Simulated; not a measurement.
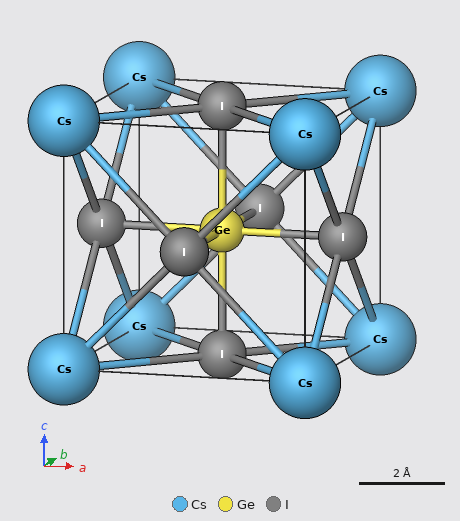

Reference structure: a crystal of CsGeI$_{3}$ (built on the cubic perovskite type) at its r2SCAN-relaxed geometry. A ball-and-stick model of the cell of the calculation, seen slightly off an axis.

All numbers below come from an electronic-structure code, DFT, r2SCAN, plane waves, PAW. (plane-wave cutoff 500 eV; k-point mesh 4 × 4 × 4; occupations fixed; no spin polarisation)

Change: All lengths are scaled by +5.0 % (volume +15.8 %). The atoms were relaxed with r2SCAN under that strain, and this is a single point on that geometry.

Q: Predict the response.

A: The energy rises by 50.8 meV per atom. Pressure: 0.0 GPa before, −2.1 GPa after. All forces vanish by symmetry. Among the bonded contacts that change: Cs–I 4.215 → 4.426 Å, Ge–I 2.981 → 3.130 Å. The space group stays Pm-3m (No. 221).

Drawn alike, the variant:

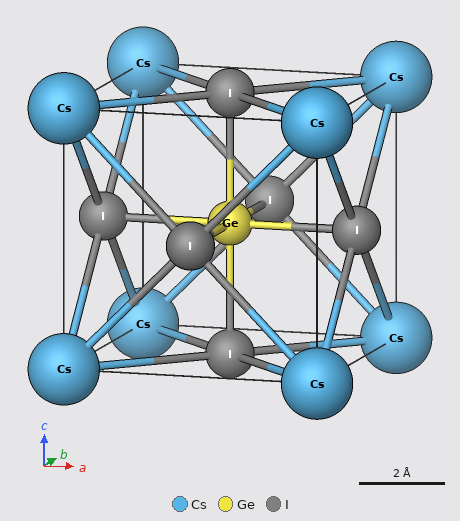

Time and hardware: of two timed runs behind this (r2SCAN single point; inputs of 5 atoms), the shorter took 3 s of wall time and the longer 3.1 s, on 4 threads of Intel Xeon 6975P-C (Granite Rapids). The hosts were shared, and the program was a development build.
